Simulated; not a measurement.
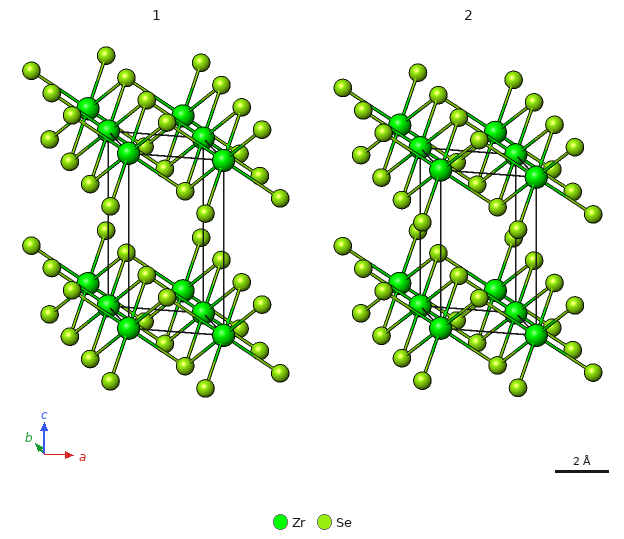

Two geometries of a crystal of ZrSe$_{2}$ (built on the CdI2 type), drawn at one scale. One is the start of a relaxation, the other its converged end. Style: ball-and-stick. Shown: the cell of the calculation, repeated 1 × 2 × 1 with one cell outlined, slightly off an axis.

Level of theory: DFT PBE, scalar-relativistic, plane waves, PAW. Set-up: plane-wave cutoff 420 eV; k-point mesh 10 × 10 × 6; occupations gaussian; smearing width 0.05 eV; no spin polarisation; cell and atoms relaxed; force threshold 0.01 eV/Å; at most 60 steps.

Which of the two is the end point?

Structure 1 is the relaxed one. Over 6 accepted moves (7 points after the start) the energy falls by 9.8 meV per atom. The largest force component goes from 0.091 to 0.00019 eV/Å. Pressure: 0.53 GPa at the start and 0.01 GPa at the end. The SCF was repeated once at an unchanged geometry on a basis and grid sized afresh for the cell, which shifted the energy by 0.4 meV per atom at most. The largest moves relative to the cell, 0.14 Å, are those of Se atoms. Zr stays in place. Cell: a = b 3.824 → 3.799 Å (−0.7 %), c 6.169 → 6.821 Å (+10.6 %). Volume +9.1 %. Among the contacts that change: Se–Zr 2.700 → 2.705 Å. The space group stays P-3m1 (No. 164).

Limits of the set-up: layers or molecules are held without a dispersion correction, so their spacing is unreliable.

Run time: the PBE cell relaxation behind this (3 atoms in its input) took 46 s of wall time on 2 threads of Arm Neoverse V1, with a peak memory of 0.46 GiB. The command was `dft run input.yaml --threads 2 --pin off --max-ram 2662MiB --backend cpu --events-out ev --progress --plain --runs-dir out`. The host was shared, and the program was a development build.
